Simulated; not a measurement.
System: YB₂, space group P6/mmm (No. 191) (cell built by us, not taken from a database).

Starting cell:
```yaml
crystal:
  lattice:
    - [3.29255, 0.00000, 0.00000]
    - [-1.64628, 2.85143, 0.00000]
    - [0.00000, 0.00000, 3.86532]
  atoms:
    - { symbol: Y, position: [0.00000, 0.00000, 0.50000] }
    - { symbol: B, position: [0.33333, 0.66667, 0.00000] }
    - { symbol: B, position: [0.66667, 0.33333, 0.00000] }
```

Calculation: harmonic phonon frequencies at the zone centre with atoms at rest in the given cell, without the long-range term of polar modes, the three translations left out, imaginary frequencies are negative; plane waves with PAW datasets, Γ-centred k mesh. Level: PBE, no spin polarisation.

wave cutoff 420 eV; k mesh 18×18×12; occupations Fermi–Dirac; smearing width 0.15 eV; pressure 0 GPa; phonon method linear response.

Describe the result: the zone-centre optical phonon frequencies (the three acoustic modes are left out).

No frequency is imaginary, so the structure is stable to these displacements (zone-boundary modes weren't tested here). The highest mode lies at 602.5 cm⁻¹. The optical modes lie at 344.4 (×2), 360.6, 585.3, 602.5 (×2) cm⁻¹.

```tsv
frequency (cm⁻¹)
344.4
344.4
360.6
585.3
602.5
602.5
```

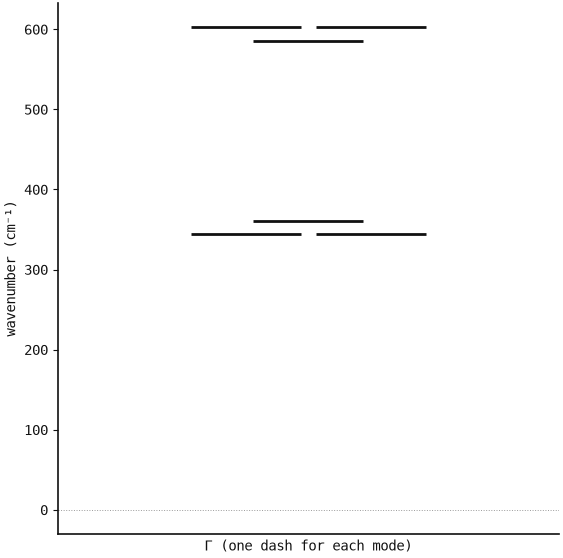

Keep in mind: metal sensitive to the k mesh.

The PBE phonon run behind this took 93 s of wall time on one thread of Arm Neoverse V2, with a peak memory of 1.1 GiB. Launch command: `dft run input.yaml --threads 1 --pin off --max-ram 2048MiB --backend cpu --events-out ev --progress --plain --runs-dir out`. The host was shared with other jobs. The program was a development build.
